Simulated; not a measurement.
Pt (Pm-3n, No. 223): the end point of a relaxation with DFT, revPBE, plane waves (420 eV) with PAW, scalar-relativistic; the starting structure was generated, so it need not be a known form of this composition.

```
Pt
1.0
     5.08828    0.00000    0.00000
     0.00000    5.08828    0.00000
     0.00000    0.00000    5.08828
Pt
8
Cartesian
  0.0000 0.0000 0.0000
  2.5441 2.5441 2.5441
  1.2721 0.0000 2.5441
  3.8162 0.0000 2.5441
  2.5441 1.2721 0.0000
  2.5441 3.8162 0.0000
  0.0000 2.5441 1.2721
  0.0000 2.5441 3.8162
```

> What will a dark-field STEM-like image along [001] show? The image is simulated as a sum over atoms of Z^1.6, blurred by a 0.63 Å probe (no channelling). The display is stretched by a gamma of 0.65; percentages refer to the linear signal. Shot noise was added.

The columns repeat on a square net with a repeat of 5.09 Å (plane group p4mm). The brightest columns hold 2 Pt per repeat; in falling brightness follow 1 Pt (about 50 %). Brightness is counted from the darkest point of the image. The shortest distance between visible columns is 1.27 Å in projection (between Pt columns). Along the beam the structure repeats every 5.09 Å (by the cell; the image doesn't show it).

```
column  atoms along the beam per repeat  peak brightness
    Pt                             2 Pt            100 %
    Pt                             1 Pt             50 %
```

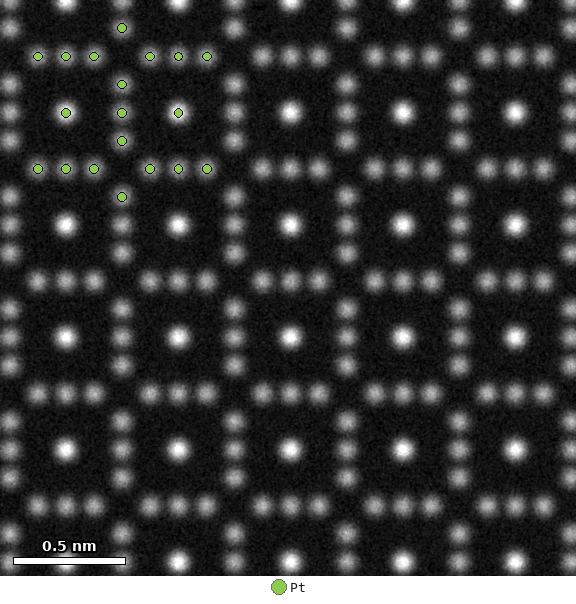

The simulated image, with the columns of the model marked in one corner.

Run time: the revPBE relaxation behind this (8 atoms in its input) needed 8.9 s (wall time) on 4 threads of Arm Neoverse V1, with a peak memory of 0.56 GiB. The command was `dft run input.yaml --threads 4 --pin off --max-ram 8192MiB --backend cpu --events-out ev --progress --plain --runs-dir out`. The host was shared with other jobs. The program was a development build.
